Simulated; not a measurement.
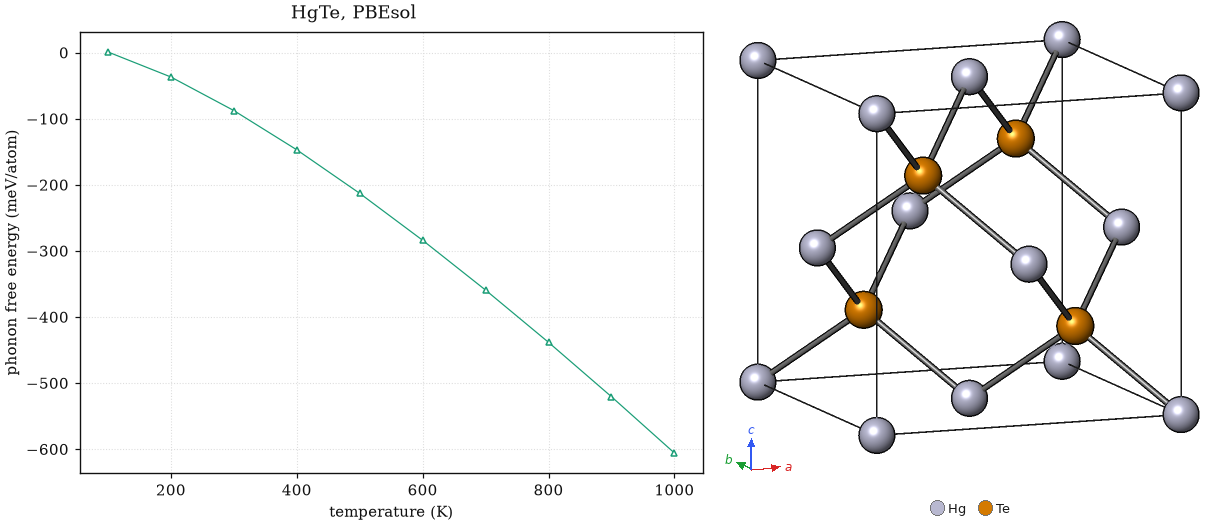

The picture above shows the phonon free energy against temperature for HgTe, space group F-43m (No. 216) (cell built by us, not taken from a database). The conventional cell is drawn beside the plot.

The given structure:
```yaml
crystal:
  lattice:
    - [0.00000, 3.25515, 3.25515]
    - [3.25515, 0.00000, 3.25515]
    - [3.25515, 3.25515, 0.00000]
  atoms:
    - { symbol: Hg, position: [0.00000, 0.00000, 0.00000] }
    - { symbol: Te, position: [0.25000, 0.25000, 0.25000] }
```

Method: plane-wave density functional theory, PAW datasets, Gaussian smearing 0.15 eV: harmonic lattice thermodynamics at fixed volume from displacements in the supercell given; kB is Boltzmann's constant. Level: PBEsol, no spin polarisation.

PAW set soft_2; wave cutoff 420 eV; symmetry use detected; k mesh of unit cell 10×10×10; supercell (2, 2, 2).

From this curve and the settings, what does the calculation give for the phonon entropy and phonon heat capacity at the same points?

The phonon entropy rises from 3.344 kB/atom at temperature 100 K to 10.036 kB/atom at 1000 K. The phonon heat capacity rises from 2.595 kB/atom at temperature 100 K to 2.995 kB/atom at 1000 K.

```
temperature (K)  phonon entropy (kB/atom)  phonon heat capacity (kB/atom)
            100                     3.344                           2.595
            200                     5.263                           2.887
            300                     6.448                           2.949
            400                     7.299                           2.971
            500                     7.964                           2.981
            600                     8.508                           2.987
            700                     8.968                           2.990
            800                     9.368                           2.992
            900                     9.720                           2.994
           1000                    10.036                           2.995
```

Note: a metal or a gap under 0.1 eV, low and unstable modes depend on mesh and smearing.

Run time: the PBEsol phonon run behind this took 2.9 min on 4 threads of Arm Neoverse V1, with a peak memory of 3.3 GiB. Command: `dft run input.yaml --threads 4 --pin off --max-ram 8192MiB --backend cpu --events-out ev --progress --plain --runs-dir out`. The host was shared, so the time is rough. The program was a development build.
